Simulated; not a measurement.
## Geometry relaxation of ZrGeTe (part 1 of 2)

The run: geometry relaxation of ZrGeTe (P4/nmm, 6 atoms in the cell). Method and program: DFT PBE, scalar-relativistic, plane waves, PAW, no spin polarisation.

It belongs to a series of runs on one base structure; here: volume × 1.040. Figures and captions count atoms from 1; the log counts them from 0 in places.

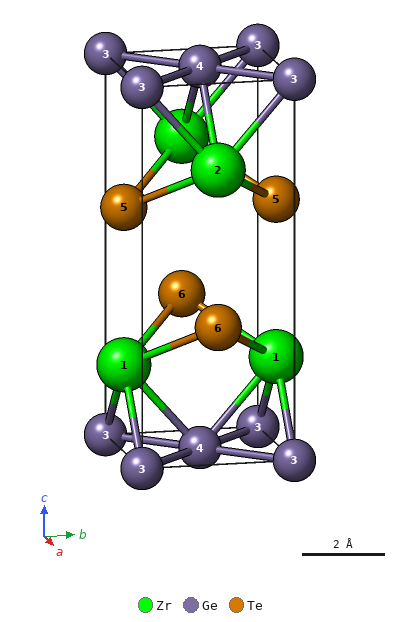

*The starting structure (ball-and-stick view of the cell of the calculation, seen slightly off an axis; atoms are numbered from 1 in the order of the input). An atom can appear more than once, as a periodic image.*

Near neighbours in the periodic cell (some may lie outside the picture): Zr has 4 Ge at 2.91 Å and 4 Te at 2.99 Å; Ge has 4 Ge at 2.72 Å and 4 Zr at 2.91 Å; Te has 4 Zr at 2.99 Å.

Results in brief:

| quantity | value |
| --- | --- |
| outcome | converged |
| space group (tolerance 0.01 Å) | P4/nmm (129) |
| electrons treated | 84 |
| free energy | −30922.3219 eV |
| Fermi energy | 11.942 eV |
| gap on the k-point mesh | none (metallic) |
| pressure | 0.22 GPa |
| final volume | 141.29 Å³ |
| largest force (length of the vector) at the end | 0.007 eV/Å |
| final cell | a = 3.778 Å, b = 3.778 Å, c = 9.902 Å, α = 90.00°, β = 90.00°, γ = 90.00° |
| hardware | 4 threads of AMD EPYC (Zen 5), 32 GiB of memory available, shared host |
| wall time | 13 s (CPU time 50 s) |
| peak memory | 0.74 GiB |

Input:
```yaml
crystal:
  lattice:
    - [3.8403692479, 0.0, 0.0]
    - [0.0, 3.8403692479, 0.0]
    - [0.0, 0.0, 9.5802560766]
  atoms:
    - { symbol: Zr, position: [0.5, 0.0, 0.2278377442] }
    - { symbol: Zr, position: [0.0, 0.5, 0.7721622558] }
    - { symbol: Ge, position: [0.0, 0.0, 0.0] }
    - { symbol: Ge, position: [0.5, 0.5, 0.0] }
    - { symbol: Te, position: [0.5, 0.0, 0.6408399193] }
    - { symbol: Te, position: [0.0, 0.5, 0.3591600807] }
basis:
  ecutwfc: 420
  ecutrho_ratio: 4
kpoints:
  mp_grid: { grid: [8, 8, 4] }
hamiltonian:
  xc: pbe
scf:
  occupations: { method: gaussian, width: 0.05 }
output:
  forces: true
  stress: true
  eigenvalues: true
  write_density: true
  write_potential: true
  elf: true
  volumetric_format: npy
relax:
  f_tol: 0.01
  max_steps: 40
  cell: { stress_tol: 0.1, fix: [volume] }
```

Launched with:
```bash
dft run input.yaml --threads 4 --pin off --max-ram 7168MiB --backend cpu --events-out ev --progress --plain --runs-dir out
```

Log:
```
Engine: dft, x86_64-unknown-linux-gnu
Pseudopotentials: kind: paw
Pseudopotential: Zr, paw, valence charge 12, recommended cutoff 420 eV (normal), Zr.paw
Pseudopotential: Ge, paw, valence charge 14, recommended cutoff 420 eV (normal), Ge.paw
Pseudopotential: Te, paw, valence charge 16, recommended cutoff 420 eV (normal), Te.paw
Functional definition: PBE
  parameter kappa = 0.804
  parameter beta = 0.06672455060314922
  exchange = pbe_x(kappa = kappa, mu = beta*pi^2/3)
  correlation = pbe_c(beta = beta)
Crystal: 6 atoms, lattice volume = 141.294 Å³
Basis set: ecut = 420 eV, 2801 PW (Γ), exchange–correlation on 54×54×144 points (8 copies of the dense FFT grid, shifted against one another)
Bands: 51, of which v1, the nominal top of the filled ones, is band 42 counted from 1 (41 counted from 0)
Symmetry: 16 space group operations
Space group: P4/nmm (ITA 129), of the structure as read, at distance tolerance 5.2e-5 Å
k-points: 45 of 256
Non-local potential: Zr, projectors of the file, l = 0: 3, l = 1: 2, l = 2: 2, l = 3: 2
Non-local potential: Ge, projectors of the file, l = 0: 2, l = 1: 2, l = 2: 3, l = 3: 1
Non-local potential: Te, projectors of the file, l = 0: 2, l = 1: 2, l = 2: 2, l = 3: 2
PAW form: soft (Blöchl's): semilocal exchange-correlation on the pseudo side does not see the compensation charge
PAW one-centre angular grid: Zr, 590 points (default); XC on 64 Gauss nodes
PAW one-centre angular grid: Ge, 590 points (default); XC on 64 Gauss nodes
PAW one-centre angular grid: Te, 590 points (default); XC on 64 Gauss nodes
Initial density: superposition of atomic densities (neutral atoms: chi_scale 0, normalization atom), corrected by the library's trained network
Initial wavefunctions: pseudopotential atomic-orbital guess
Functional: x = pbe(κ = 0.804, μ = 0.2195149727645171), c = pbe(β = 0.06672455060314922)
SCF iter   1: F=—  HF=-30922.302188 eV  |F-HF|=—  |Δ(HF+E_count)|=         —  Δρ=3.54e-3  dr2=7.64e-2  ethr=1.77e-3  ⟨swp⟩=6.9  Hψ=9441  notcnv=0  defer=3
preconditioner: auto → Resta (q_TF=auto, 2.502 Å⁻¹)  ε∞=6.7  [insulator: Δε(μ)=0.135 eV  Ē_g=6.920 eV  σ=0.050 eV  W_gap=0.94  n_scr=38 (ndim 8)  ℏωp=16.5 eV  f_vac=0.000  D(μ)=0.25/eV (n_scr^D=0)  ε∞_Penn≈6.7]
SCF iter   2: F=—  HF=-30922.296785 eV  |F-HF|=—  |Δ(HF+E_count)|=   5.40e-3  Δρ=1.93e-3  dr2=1.45e-2  ethr=9.10e-5  ⟨swp⟩=1.4  Hψ=2710  notcnv=0  defer=32
SCF iter   3: F=—  HF=-30922.297174 eV  |F-HF|=—  |Δ(HF+E_count)|=   3.89e-4  Δρ=4.78e-4  dr2=2.52e-4  ethr=1.72e-5  ⟨swp⟩=2.0  Hψ=2659  notcnv=0  defer=32
SCF iter   4: F=—  HF=-30922.297272 eV  |F-HF|=—  |Δ(HF+E_count)|=   9.80e-5  Δρ=1.82e-4  dr2=3.78e-5  ethr=3.00e-7  ⟨swp⟩=2.0  Hψ=3404  notcnv=0  defer=32
SCF iter   5: F=—  HF=-30922.297285 eV  |F-HF|=—  |Δ(HF+E_count)|=   1.28e-5  Δρ=4.88e-5  dr2=4.15e-6  ethr=4.50e-8  ⟨swp⟩=2.0  Hψ=3321  notcnv=0  defer=32
SCF iter   6: F=—  HF=-30922.297284 eV  |F-HF|=—  |Δ(HF+E_count)|=   7.78e-7  Δρ=2.27e-5  dr2=7.98e-7  ethr=4.94e-9  ⟨swp⟩=2.0  Hψ=3338  notcnv=0  defer=32
SCF iter   7: F=-30922.297284 eV  HF=-30922.297284 eV  |F-HF|=2.02e-8  |Δ(HF+E_count)|=   3.93e-7  Δρ=5.27e-6  dr2=4.06e-8  ethr=1.19e-10  ⟨swp⟩=12.6  Hψ=17240  notcnv=0
SCF 1 converged in 7 iterations: F = -30922.297284 eV  dr2 = 4.06e-8
  greatest PAW one-centre occupation: 0.998 electrons in one spin orbital (limit 2), on the Ge atom at site 3 (counted from 0), in its partial waves of l = 2
relax step   1: F+E_penalty+E_count = -30922.29728445 eV  Δ(F+E_penalty+E_count) = +0.000e0 eV  max|allowed force component| = 1.002e-1 eV/Å  Δτ_max = 0.0000 Å  P = -2.336 GPa  Ω = 141.294 Å³  fix = [volume]  reactions: volume -2.336 GPa  (7 SCF iters, dr2 threshold 1.00e-7 eV, accepted)
Basis set: ecut = 420 eV, 2777 PW (Γ), exchange–correlation on 54×54×144 points (8 copies of the dense FFT grid, shifted against one another)
Initial density: handed on by an earlier stage of this run
Initial wavefunctions: those handed on with the density
iter 1 solved again at ethr=5.97e-5 eV; its pass at ethr=3.10e-3 eV (dr2=5.01e-2 eV) is discarded
SCF iter   1: F=—  HF=-30922.305461 eV  |F-HF|=—  |Δ(HF+E_count)|=         —  Δρ=4.28e-3  dr2=4.58e-2  ethr=5.97e-5  ⟨swp⟩=1.8  Hψ=10169  notcnv=0
preconditioner: auto → Kerker (q_TF=auto, 2.502 Å⁻¹)  [metal: Δε(μ)=0.024 eV  Ē_g=6.971 eV  σ=0.050 eV  W_gap=0.26  n_scr=38 (ndim 8)  ℏωp=16.5 eV  f_vac=0.001  D(μ)=2.90/eV (n_scr^D=16)]
SCF iter   2: F=—  HF=-30922.300932 eV  |F-HF|=—  |Δ(HF+E_count)|=   4.53e-3  Δρ=2.50e-3  dr2=2.30e-2  ethr=5.45e-5  ⟨swp⟩=1.1  Hψ=2299  notcnv=0
SCF iter   3: F=—  HF=-30922.297388 eV  |F-HF|=—  |Δ(HF+E_count)|=   3.54e-3  Δρ=4.73e-4  dr2=2.40e-3  ethr=2.74e-5  ⟨swp⟩=2.0  Hψ=2547  notcnv=0
SCF iter   4: F=—  HF=-30922.297158 eV  |F-HF|=—  |Δ(HF+E_count)|=   2.30e-4  Δρ=2.89e-4  dr2=3.44e-4  ethr=2.85e-6  ⟨swp⟩=2.0  Hψ=3356  notcnv=0
SCF iter   5: F=—  HF=-30922.297089 eV  |F-HF|=—  |Δ(HF+E_count)|=   6.92e-5  Δρ=1.29e-4  dr2=8.31e-5  ethr=4.09e-7  ⟨swp⟩=2.0  Hψ=3191  notcnv=0
SCF iter   6: F=—  HF=-30922.297080 eV  |F-HF|=—  |Δ(HF+E_count)|=   8.47e-6  Δρ=5.84e-5  dr2=9.01e-6  ethr=9.89e-8  ⟨swp⟩=2.0  Hψ=3372  notcnv=0
SCF iter   7: F=—  HF=-30922.297080 eV  |F-HF|=—  |Δ(HF+E_count)|=   1.66e-7  Δρ=1.71e-5  dr2=1.27e-6  ethr=1.07e-8  ⟨swp⟩=2.0  Hψ=2921  notcnv=0
SCF iter   8: F=-30922.297080 eV  HF=-30922.297080 eV  |F-HF|=1.90e-8  |Δ(HF+E_count)|=   1.40e-7  Δρ=5.16e-6  dr2=5.52e-8  ethr=7.14e-10  ⟨swp⟩=11.2  Hψ=16087  notcnv=0
SCF 2 converged in 8 iterations: F = -30922.297080 eV  dr2 = 5.52e-8
relax step   2: F+E_penalty+E_count = -30922.29708037 eV  Δ(F+E_penalty+E_count) = +2.041e-4 eV  max|allowed force component| = 1.448e-1 eV/Å  Δτ_max = 0.0862 Å  P = -0.553 GPa  Ω = 141.294 Å³  energy of the carried Pulay correction = -1.555e-17 eV  fix = [volume]  (8 SCF iters, dr2 threshold 6.00e-7 eV, rejected (line search))
iter 1 solved again at ethr=1.24e-5 eV; its pass at ethr=3.10e-3 eV (dr2=1.04e-2 eV) is discarded
SCF iter   1: F=—  HF=-30922.310944 eV  |F-HF|=—  |Δ(HF+E_count)|=         —  Δρ=1.99e-3  dr2=1.10e-2  ethr=1.24e-5  ⟨swp⟩=2.1  Hψ=8895  notcnv=0
preconditioner: auto → Resta (q_TF=auto, 2.502 Å⁻¹)  ε∞=6.7  [insulator: Δε(μ)=0.061 eV  Ē_g=6.947 eV  σ=0.050 eV  W_gap=0.53  n_scr=38 (ndim 8)  ℏωp=16.5 eV  f_vac=0.000  D(μ)=2.60/eV (n_scr^D=16)  ε∞_Penn≈6.7]
SCF iter   2: F=—  HF=-30922.309194 eV  |F-HF|=—  |Δ(HF+E_count)|=   1.75e-3  Δρ=1.04e-3  dr2=2.82e-3  ethr=1.24e-5  ⟨swp⟩=1.4  Hψ=2351  notcnv=0
SCF iter   3: F=—  HF=-30922.308653 eV  |F-HF|=—  |Δ(HF+E_count)|=   5.41e-4  Δρ=1.57e-4  dr2=3.98e-5  ethr=3.36e-6  ⟨swp⟩=2.0  Hψ=2787  notcnv=0
SCF iter   4: F=—  HF=-30922.308644 eV  |F-HF|=—  |Δ(HF+E_count)|=   8.72e-6  Δρ=6.29e-5  dr2=5.82e-6  ethr=4.74e-8  ⟨swp⟩=2.0  Hψ=3380  notcnv=0
SCF iter   5: F=—  HF=-30922.308643 eV  |F-HF|=—  |Δ(HF+E_count)|=   1.19e-6  Δρ=2.50e-5  dr2=9.84e-7  ethr=6.93e-9  ⟨swp⟩=2.0  Hψ=3375  notcnv=0
SCF iter   6: F=—  HF=-30922.308643 eV  |F-HF|=—  |Δ(HF+E_count)|=   1.99e-7  Δρ=8.57e-6  dr2=1.26e-7  ethr=1.17e-9  ⟨swp⟩=2.0  Hψ=3350  notcnv=0
SCF iter   7: F=—  HF=-30922.308643 eV  |F-HF|=—  |Δ(HF+E_count)|=   7.47e-8  Δρ=2.03e-6  dr2=6.41e-9  ethr=1.50e-10  ⟨swp⟩=2.0  Hψ=2905  notcnv=0
SCF iter   8: F=—  HF=-30922.308643 eV  |F-HF|=—  |Δ(HF+E_count)|=   6.76e-9  Δρ=4.79e-7  dr2=3.40e-10  ethr=7.63e-12  ⟨swp⟩=2.0  Hψ=2986  notcnv=0
SCF iter   9: F=-30922.308643 eV  HF=-30922.308643 eV  |F-HF|=7.28e-12  |Δ(HF+E_count)|=  2.51e-10  Δρ=8.91e-8  dr2=1.26e-11  ethr=1.00e-12  ⟨swp⟩=6.6  Hψ=10928  notcnv=0
the search or the solves at the SCF's close seem to have found levels that the self-consistency loop had missed (the run counts 1). By its estimate they hold under 1e-12 electrons; where the run keeps them, the occupations were computed again with them
SCF 3 converged in 9 iterations: F = -30922.308643 eV  dr2 = 1.26e-11
relax step   3: F+E_penalty+E_count = -30922.30864336 eV  Δ(F+E_penalty+E_count) = -1.136e-2 eV  max|allowed force component| = 1.580e-2 eV/Å  Δτ_max = 0.0420 Å  P = -1.344 GPa  Ω = 141.294 Å³  energy of the carried Pulay correction = +7.777e-18 eV  fix = [volume]  reactions: volume -1.344 GPa  (9 SCF iters, accepted)
Basis set: ecut = 420 eV, 2761 PW (Γ), exchange–correlation on 54×54×144 points (8 copies of the dense FFT grid, shifted against one another)
iter 1 solved again at ethr=2.90e-5 eV; its pass at ethr=3.10e-3 eV (dr2=2.44e-2 eV) is discarded
SCF iter   1: F=—  HF=-30922.324248 eV  |F-HF|=—  |Δ(HF+E_count)|=         —  Δρ=3.29e-3  dr2=2.45e-2  ethr=2.90e-5  ⟨swp⟩=1.9  Hψ=10486  notcnv=0
preconditioner: auto → Resta (q_TF=auto, 2.502 Å⁻¹)  ε∞=6.6  [insulator: Δε(μ)=0.058 eV  Ē_g=7.005 eV  σ=0.050 eV  W_gap=0.56  n_scr=38 (ndim 8)  ℏωp=16.5 eV  f_vac=0.001  D(μ)=1.77/eV (n_scr^D=4)  ε∞_Penn≈6.6]
SCF iter   2: F=—  HF=-30922.321150 eV  |F-HF|=—  |Δ(HF+E_count)|=   3.10e-3  Δρ=1.77e-3  dr2=5.58e-3  ethr=2.90e-5  ⟨swp⟩=1.6  Hψ=2353  notcnv=0
SCF iter   3: F=—  HF=-30922.320348 eV  |F-HF|=—  |Δ(HF+E_count)|=   8.02e-4  Δρ=2.44e-4  dr2=7.86e-5  ethr=6.64e-6  ⟨swp⟩=2.0  Hψ=2710  notcnv=0
SCF iter   4: F=—  HF=-30922.320362 eV  |F-HF|=—  |Δ(HF+E_count)|=   1.47e-5  Δρ=9.52e-5  dr2=1.25e-5  ethr=9.36e-8  ⟨swp⟩=2.0  Hψ=3389  notcnv=0
SCF iter   5: F=—  HF=-30922.320356 eV  |F-HF|=—  |Δ(HF+E_count)|=   6.25e-6  Δρ=3.59e-5  dr2=1.95e-6  ethr=1.48e-8  ⟨swp⟩=2.0  Hψ=3380  notcnv=0
SCF iter   6: F=-30922.320357 eV  HF=-30922.320357 eV  |F-HF|=9.19e-8  |Δ(HF+E_count)|=   8.46e-7  Δρ=1.05e-5  dr2=1.70e-7  ethr=5.95e-10  ⟨swp⟩=11.3  Hψ=17436  notcnv=0
SCF 4 converged in 6 iterations: F = -30922.320357 eV  dr2 = 1.70e-7
relax step   4: F+E_penalty+E_count = -30922.32035701 eV  Δ(F+E_penalty+E_count) = -1.171e-2 eV  max|allowed force component| = 5.063e-2 eV/Å  Δτ_max = 0.0461 Å  P = +0.055 GPa  Ω = 141.294 Å³  energy of the carried Pulay correction = +7.777e-18 eV  fix = [volume]  reactions: volume +0.055 GPa  (6 SCF iters, dr2 threshold 5.00e-7 eV, accepted)
Basis set: ecut = 420 eV, 2753 PW (Γ), exchange–correlation on 54×54×144 points (8 copies of the dense FFT grid, shifted against one another)
iter 1 solved again at ethr=2.31e-6 eV; its pass at ethr=3.10e-3 eV (dr2=1.94e-3 eV) is discarded
SCF iter   1: F=—  HF=-30922.320337 eV  |F-HF|=—  |Δ(HF+E_count)|=         —  Δρ=1.38e-3  dr2=1.88e-3  ethr=2.31e-6  ⟨swp⟩=2.3  Hψ=12312  notcnv=0
preconditioner: auto → Resta (q_TF=auto, 2.502 Å⁻¹)  ε∞=6.5  [insulator: Δε(μ)=0.066 eV  Ē_g=7.034 eV  σ=0.050 eV  W_gap=0.61  n_scr=38 (ndim 8)  ℏωp=16.5 eV  f_vac=0.001  D(μ)=1.55/eV (n_scr^D=4)  ε∞_Penn≈6.5]
SCF iter   2: F=—  HF=-30922.320027 eV  |F-HF|=—  |Δ(HF+E_count)|=   3.10e-4  Δρ=7.62e-4  dr2=5.97e-4  ethr=2.24e-6  ⟨swp⟩=1.0  Hψ=2297  notcnv=0
SCF iter   3: F=—  HF=-30922.319943 eV  |F-HF|=—  |Δ(HF+E_count)|=   8.42e-5  Δρ=8.38e-5  dr2=8.68e-6  ethr=7.10e-7  ⟨swp⟩=2.1  Hψ=3597  notcnv=0
SCF iter   4: F=—  HF=-30922.319957 eV  |F-HF|=—  |Δ(HF+E_count)|=   1.45e-5  Δρ=1.99e-5  dr2=6.32e-7  ethr=1.03e-8  ⟨swp⟩=2.0  Hψ=3221  notcnv=0
iter 5 did not close the SCF: its close was put off for the readings that it lacked (scf_convergence_deferred on its scf_iter line)
SCF iter   5: F=-30922.319957 eV  HF=-30922.319957 eV  |F-HF|=2.56e-8  |Δ(HF+E_count)|=   2.15e-7  Δρ=5.06e-6  dr2=4.65e-8  ethr=7.52e-10  ⟨swp⟩=2.0  Hψ=2778  notcnv=0
SCF iter   6: F=-30922.319957 eV  HF=-30922.319957 eV  |F-HF|=1.85e-9  |Δ(HF+E_count)|=   3.41e-8  Δρ=1.55e-6  dr2=5.55e-9  ethr=5.53e-11  ⟨swp⟩=6.4  Hψ=14671  notcnv=0
SCF 5 converged in 6 iterations: F = -30922.319957 eV  dr2 = 5.55e-9
relax step   5: F+E_penalty+E_count = -30922.31995738 eV  Δ(F+E_penalty+E_count) = +3.996e-4 eV  max|allowed force component| = 6.716e-2 eV/Å  Δτ_max = 0.0217 Å  P = +0.694 GPa  Ω = 141.294 Å³  energy of the carried Pulay correction = +1.866e-16 eV  fix = [volume]  (6 SCF iters, dr2 threshold 5.25e-7 eV, rejected (line search))
iter 1 solved again at ethr=1.18e-6 eV; its pass at ethr=3.10e-3 eV (dr2=9.90e-4 eV) is discarded
SCF iter   1: F=—  HF=-30922.322041 eV  |F-HF|=—  |Δ(HF+E_count)|=         —  Δρ=9.93e-4  dr2=9.94e-4  ethr=1.18e-6  ⟨swp⟩=2.6  Hψ=10645  notcnv=0
preconditioner: auto → Resta (q_TF=auto, 2.502 Å⁻¹)  ε∞=6.6  [insulator: Δε(μ)=0.062 eV  Ē_g=7.010 eV  σ=0.050 eV  W_gap=0.59  n_scr=38 (ndim 8)  ℏωp=16.5 eV  f_vac=0.001  D(μ)=1.69/eV (n_scr^D=4)  ε∞_Penn≈6.6]
SCF iter   2: F=—  HF=-30922.321859 eV  |F-HF|=—  |Δ(HF+E_count)|=   1.82e-4  Δρ=5.26e-4  dr2=2.76e-4  ethr=1.18e-6  ⟨swp⟩=2.2  Hψ=4101  notcnv=0
SCF iter   3: F=—  HF=-30922.321818 eV  |F-HF|=—  |Δ(HF+E_count)|=   4.04e-5  Δρ=6.78e-5  dr2=5.74e-6  ethr=3.28e-7  ⟨swp⟩=2.0  Hψ=3720  notcnv=0
SCF iter   4: F=—  HF=-30922.321831 eV  |F-HF|=—  |Δ(HF+E_count)|=   1.25e-5  Δρ=2.00e-5  dr2=5.25e-7  ethr=6.84e-9  ⟨swp⟩=2.0  Hψ=3911  notcnv=0
SCF iter   5: F=—  HF=-30922.321831 eV  |F-HF|=—  |Δ(HF+E_count)|=   1.97e-7  Δρ=5.62e-6  dr2=4.65e-8  ethr=6.25e-10  ⟨swp⟩=2.0  Hψ=3363  notcnv=0
SCF iter   6: F=—  HF=-30922.321831 eV  |F-HF|=—  |Δ(HF+E_count)|=   2.48e-9  Δρ=2.81e-6  dr2=1.34e-8  ethr=5.53e-11  ⟨swp⟩=2.0  Hψ=3375  notcnv=0
SCF iter   7: F=—  HF=-30922.321831 eV  |F-HF|=—  |Δ(HF+E_count)|=   2.71e-9  Δρ=8.65e-7  dr2=1.48e-9  ethr=1.59e-11  ⟨swp⟩=2.0  Hψ=3379  notcnv=0
SCF iter   8: F=-30922.321831 eV  HF=-30922.321831 eV  |F-HF|=5.09e-11  |Δ(HF+E_count)|=   1.40e-9  Δρ=2.25e-7  dr2=6.79e-11  ethr=1.00e-12  ⟨swp⟩=7.3  Hψ=12047  notcnv=0
SCF 6 converged in 8 iterations: F = -30922.321831 eV  dr2 = 6.79e-11
relax step   6: F+E_penalty+E_count = -30922.32183112 eV  Δ(F+E_penalty+E_count) = -1.474e-3 eV  max|allowed force component| = 6.923e-3 eV/Å  Δτ_max = 0.0037 Å  P = +0.219 GPa  Ω = 141.294 Å³  energy of the carried Pulay correction = +5.444e-17 eV  fix = [volume]  reactions: volume +0.219 GPa  (8 SCF iters, accepted)
Initial wavefunctions: pseudopotential atomic-orbital guess (no wavefunctions were taken with the density)
iter 1 solved again at ethr=1.03e-7 eV; its pass at ethr=3.10e-3 eV (dr2=8.66e-5 eV) is discarded
SCF iter   1: F=—  HF=-30922.317518 eV  |F-HF|=—  |Δ(HF+E_count)|=         —  Δρ=5.81e-4  dr2=1.12e-5  ethr=1.03e-7  ⟨swp⟩=3.4  Hψ=15812  notcnv=0
preconditioner: auto → Resta (q_TF=auto, 2.502 Å⁻¹)  ε∞=6.6  [insulator: Δε(μ)=0.062 eV  Ē_g=7.009 eV  σ=0.050 eV  W_gap=0.59  n_scr=38 (ndim 8)  ℏωp=16.5 eV  f_vac=0.001  D(μ)=1.68/eV (n_scr^D=4)  ε∞_Penn≈6.6]
SCF iter   2: F=—  HF=-30922.320810 eV  |F-HF|=—  |Δ(HF+E_count)|=   3.29e-3  Δρ=2.94e-4  dr2=2.64e-6  ethr=1.34e-8  ⟨swp⟩=2.0  Hψ=2883  notcnv=0
SCF iter   3: F=—  HF=-30922.321922 eV  |F-HF|=—  |Δ(HF+E_count)|=   1.11e-3  Δρ=2.14e-5  dr2=3.93e-8  ethr=3.15e-9  ⟨swp⟩=2.0  Hψ=2879  notcnv=0
SCF iter   4: F=—  HF=-30922.321928 eV  |F-HF|=—  |Δ(HF+E_count)|=   5.76e-6  Δρ=1.80e-6  dr2=4.61e-9  ethr=4.68e-11  ⟨swp⟩=2.0  Hψ=3380  notcnv=0
SCF iter   5: F=—  HF=-30922.321928 eV  |F-HF|=—  |Δ(HF+E_count)|=   5.62e-9  Δρ=8.05e-7  dr2=1.56e-9  ethr=5.49e-12  ⟨swp⟩=2.0  Hψ=3369  notcnv=0
SCF iter   6: F=—  HF=-30922.321928 eV  |F-HF|=—  |Δ(HF+E_count)|=  7.93e-10  Δρ=2.91e-7  dr2=3.15e-10  ethr=1.86e-12  ⟨swp⟩=2.0  Hψ=3351  notcnv=0
SCF iter   7: F=-30922.321928 eV  HF=-30922.321928 eV  |F-HF|=3.64e-12  |Δ(HF+E_count)|=  9.46e-11  Δρ=6.78e-8  dr2=1.69e-11  ethr=1.00e-12  ⟨swp⟩=6.6  Hψ=10511  notcnv=0
the search or the solves at the SCF's close seem to have found levels that the self-consistency loop had missed (the run counts 1). By its estimate they hold under 1e-12 electrons; where the run keeps them, the occupations were computed again with them
SCF 7 converged in 7 iterations: F = -30922.321928 eV  dr2 = 1.69e-11
relax step   7: F+E_penalty+E_count = -30922.32192801 eV  Δ(F+E_penalty+E_count) = -9.689e-5 eV  max|allowed force component| = 7.020e-3 eV/Å  Δτ_max = 0.0000 Å  P = +0.221 GPa  Ω = 141.294 Å³  fix = [volume]  reactions: volume +0.221 GPa  stress off target by 3.65e-3 GPa on what of the cell is left free  SCF on the basis re-selected at this cell (its energy is not comparable with the rows above)  (7 SCF iters)
```

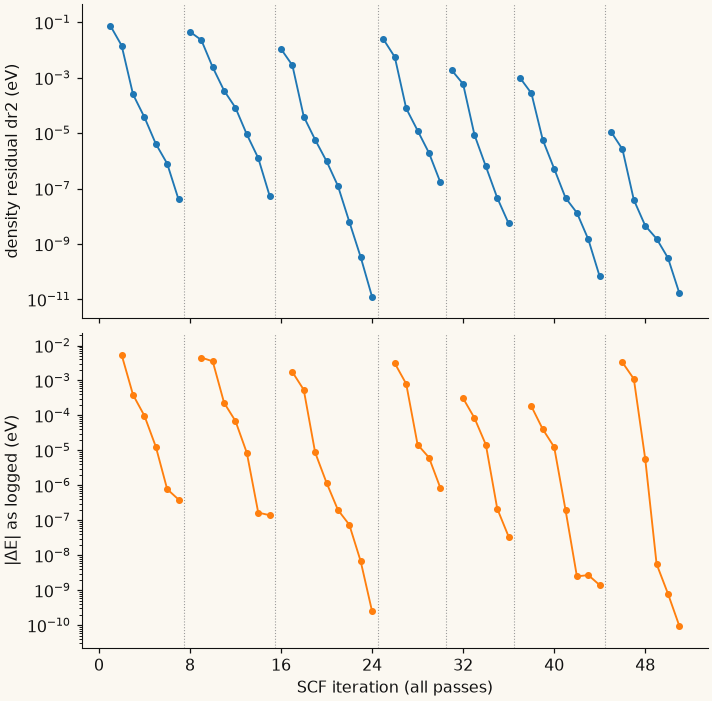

*Convergence of the self-consistent field: density residual dr2 and size of the energy change against the SCF iteration. The dotted lines part the SCF passes of the relaxation: geometry steps, rejected trials and re-solves on a re-selected basis.*

The 7 passes take 6 to 9 iterations each, 51 in all.
